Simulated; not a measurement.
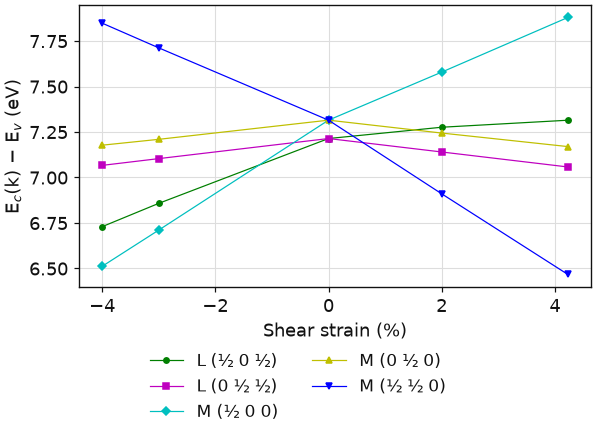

Lowest conduction level at each named k point, counted from the valence-band top at Γ.

System: wurtzite BN, space group P6_3mc (No. 186), 4 atoms in the cell, relaxed with r2SCAN; unstrained, a = 2.544 Å, c = 4.208 Å (hexagonal axes). The cell is sheared in the xy plane (engineering strain), and the atoms are relaxed again with r2SCAN. Points keep the names of the unstrained cell; those that the strain makes unlike carry their reduced coordinates. Method: r2SCAN, built-in PAW set, no spin polarisation, no spin-orbit coupling, 12×12×6 k mesh, 500 eV cutoff, fixed occupations.

**How does the strain split the M points of the conduction band?**

Unstrained, the M points are equivalent. At +4.23 % the lowest conduction level is 6.47 eV at M (½ ½ 0), 7.17 eV at M (0 ½ 0) and 7.88 eV at M (½ 0 0) above the valence top, a splitting of 1.41 eV, or 334 meV for each 1 % of strain on average.

The values:
```
 strain  L (½ 0 ½) (eV)  L (0 ½ ½) (eV)  M (½ 0 0) (eV)  M (0 ½ 0) (eV)  M (½ ½ 0) (eV)
   −4 %            6.73            7.07            6.51            7.18            7.85
   −3 %            6.86            7.10            6.71            7.21            7.71
    0 %            7.21            7.21            7.31            7.31            7.31
   +2 %            7.28            7.14            7.58            7.24            6.91
+4.23 %            7.31            7.06            7.88            7.17            6.47
```

The smallest gap over all k points computed is 5.59, 5.64, 5.75, 5.68 and 5.59 eV in turn; it lies up to 1.46 eV under the lowest value plotted. The strain splits the twofold valence top at Γ, and levels count from its highest part. The PAW data sets were made with another functional. LDA, GGA and most meta-GGA functionals understate gaps. The usual form of BN is layered hexagonal.

Time and hardware: 5 timed runs behind this (r2SCAN single point; inputs of 4 atoms) took 6.2 to 15 s of wall time each (median 7.5 s), on 2 to 4 threads of Arm Neoverse V2 or Intel Xeon at 2.5 GHz (Skylake/Cascade Lake), where recorded. Launch command of the longest: `dft run input.yaml --threads 4 --pin off --max-ram 4608MiB --backend cpu --events-out ev --progress --plain --runs-dir out`. Some hosts were shared with other jobs. The program was a development build.
